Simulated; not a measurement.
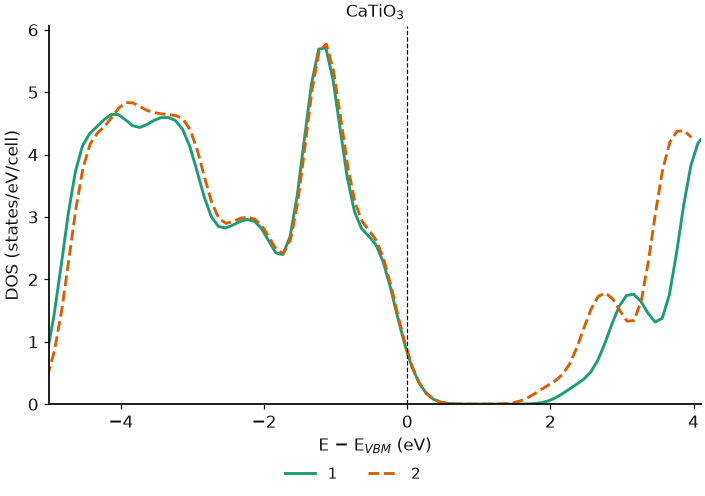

Total densities of states of cubic perovskite-type CaTiO$_{3}$, space group Pm-3m, 5 atoms in the cell, relaxed with r2SCAN (cubic a = 3.852 Å), by two methods on the same cell. The DOS curves are built from the levels of the k mesh with Gaussians 0.55 eV wide, which also blur the band edges; ripples of that width can come from the mesh. Each is counted from its own valence-band top.

**Which curve is which? The methods: r2SCAN, PBE.**

1 is r2SCAN; 2 is PBE. r2SCAN gives a gap of 2.32 eV and PBE gives a gap of 1.93 eV.

Settings. r2SCAN: built-in PAW set, no spin polarisation, no spin-orbit coupling, 6×6×6 k mesh, 500 eV cutoff, fixed occupations. PBE: built-in PAW set, no spin polarisation, no spin-orbit coupling, 6×6×6 k mesh, 420 eV cutoff, Fermi-Dirac smearing of 0.02 eV.

Gaps are the smallest over all k points computed. The cell is at 4 GPa in PBE and 0 GPa in r2SCAN. LDA, GGA and most meta-GGA functionals understate gaps. CaTiO3 is cubic only at high temperature; at room temperature it is distorted. r2SCAN: the PAW data sets were made with another functional.

Wall time of the runs with 5 atoms in the input: PBE band structure, 1.5 s; r2SCAN single point, 2.1 s. They ran on 2 threads of AMD EPYC 7R13 (Zen 3). Each time covers all that its run computed. The hosts were shared, so the times are rough. The program was a development build.
